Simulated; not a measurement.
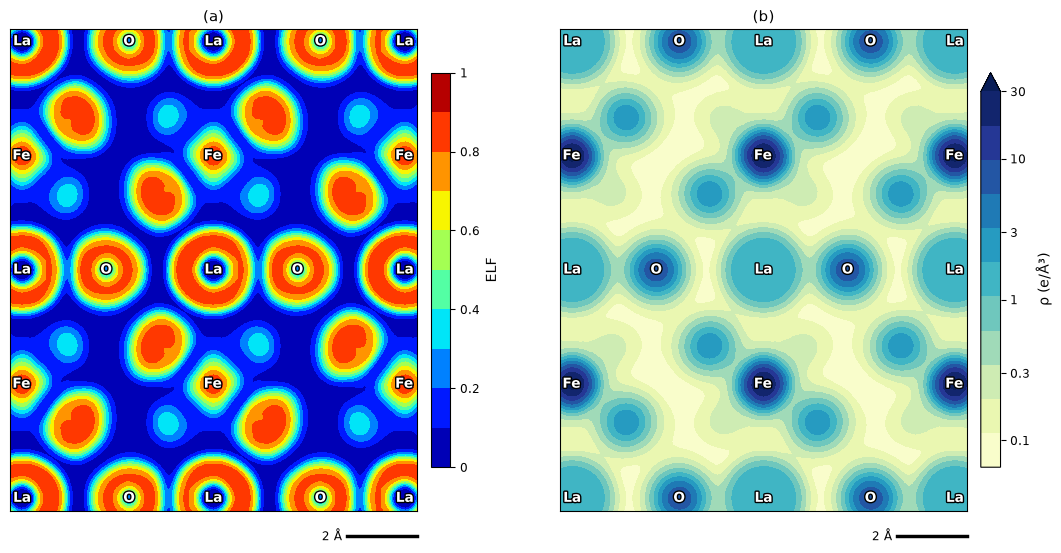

*LaFeO₃. (a) electron localisation function; (b) valence charge density (pseudo) on the (100) plane of the conventional cell.*

Space group R-3c; a generated structure, not necessarily the stable one; computed without spin polarisation.

All numbers below come from DFT PBE, scalar-relativistic, plane waves, PAW.

The density is the valence pseudo-density of a PAW calculation; it isn't the true density close to the nuclei.

### Describe what can be read from this map.

Atoms in the plane: La, Fe and O.
Atoms just off the plane (O, 0.5 Å away) can leave unmarked features too.
La–O (2.41 Å): the density is about 0.47 e/Å³ at the midpoint; the ELF is about 0.25 at the midpoint: no shared electron pair shows on this line.
Between the atoms the lowest density in this plane is 0.06 e/Å³.
The features right at La and Fe lie inside the PAW spheres, where the map follows smoothed inner orbitals and isn't to be read closely.

### Metal or insulator at this level of theory?

It is gapless in this calculation (a metal or semimetal); semilocal functionals without U, or without the true magnetic order, often close the gap of such compounds.

Run time: the PBE cell relaxation behind this (10 atoms in its input) needed 2.3 min of wall time on one thread of Arm Neoverse V1, with a peak memory of 0.53 GiB. The command was `dft run input.yaml --threads 1 --pin off --max-ram 2560MiB --backend cpu --events-out ev --progress --plain --runs-dir out`. The host was shared, and the program was a development build.
